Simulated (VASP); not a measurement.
ThN

```yaml
crystal:
  lattice:
    - [5.68417, 0.00000, 0.00000]
    - [0.00000, 0.00000, -5.68417]
    - [0.00000, 5.68417, 0.00000]
  atoms:
    - { symbol: Th, position: [0.50000, 0.50000, 0.00000] }
    - { symbol: Th, position: [0.00000, 0.50000, 0.50000] }
    - { symbol: Th, position: [0.00000, 0.00000, 0.00000] }
    - { symbol: Th, position: [0.50000, 0.00000, 0.50000] }
    - { symbol: N, position: [0.25000, 0.75000, 0.25000] }
    - { symbol: N, position: [0.75000, 0.75000, 0.75000] }
    - { symbol: N, position: [0.75000, 0.25000, 0.25000] }
    - { symbol: N, position: [0.25000, 0.25000, 0.75000] }
```

Space group F-43m; a generated structure, not necessarily the stable one; built by placing these elements on a known structure type; changed on purpose from its base cell (volume × 1.070); computed pressure about −7 GPa in this cell.

Computed with VASP 6.6.1, Kohn-Sham DFT of a periodic cell, r2SCAN, VASP PAW PBE potentials, recommended.

In a PAW calculation such maps are meaningful between the atoms, not at the nuclei.

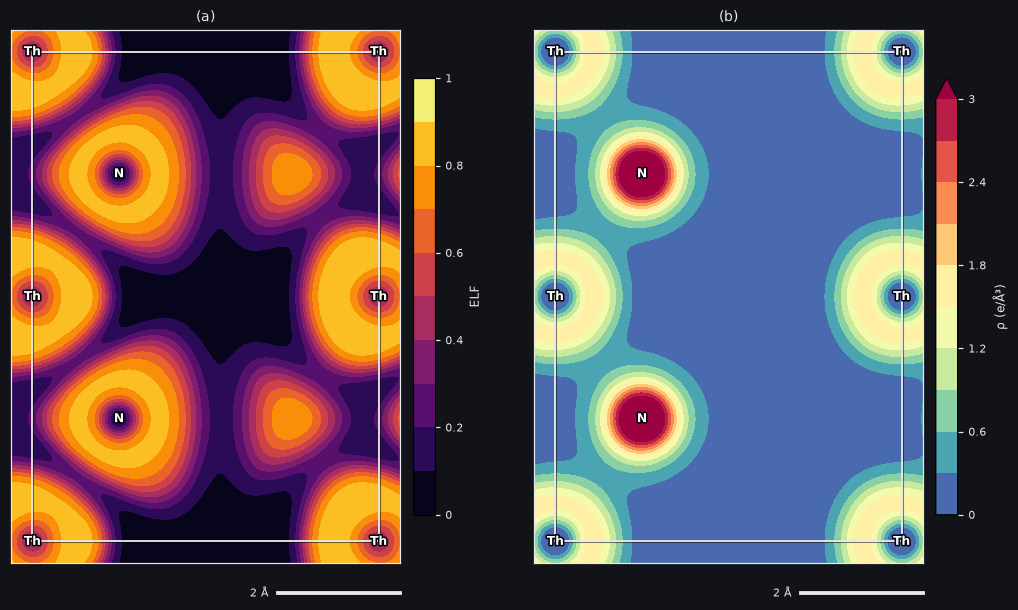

Figure 1. (a) ELF; (b) valence charge density (pseudo) on the (101) plane of the conventional cell.

Q: What does the map show?

A: The plane passes through Th and N nuclei.
Th–N (2.46 Å): ρ at the midpoint is about 0.51 e/Å³; the ELF is about 0.30 at the midpoint; no localised pair shows between them.
Between the atoms the lowest density in this plane is 0.03 e/Å³.
The ELF has a maximum of about 0.80 in the space between the atoms, 2.4 Å from four Th atoms, on no atom or two-centre bond.
The features right at Th lie inside the PAW spheres, where the map follows smoothed inner orbitals and isn't to be read closely.

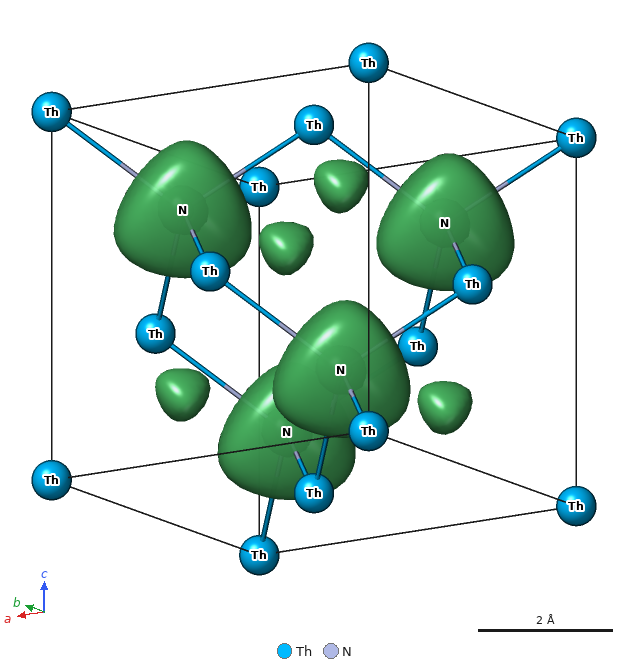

Figure 2. Isosurface of the electron localisation function at 0.65 (green), seen at an oblique angle. Core shells and regions of very low density are left out. Sticks mark near contacts.

Q: What do the ELF domains correspond to?

A: At this value the surface marks out four regions wrapped around N (the valence shell of each) and four pockets between the atoms, centred on no nucleus (multi-centre or interstitial), counted in one cell of 8 atoms. Regions shared between cells count once.

The r2SCAN single point behind this (2 atoms in its input) took 86 s (wall time) on one MPI rank of Intel Xeon 6975P-C (Granite Rapids). Command: `mpirun -np 1 vasp_std > vasp.out`. The host was shared with other jobs, which can slow a run.
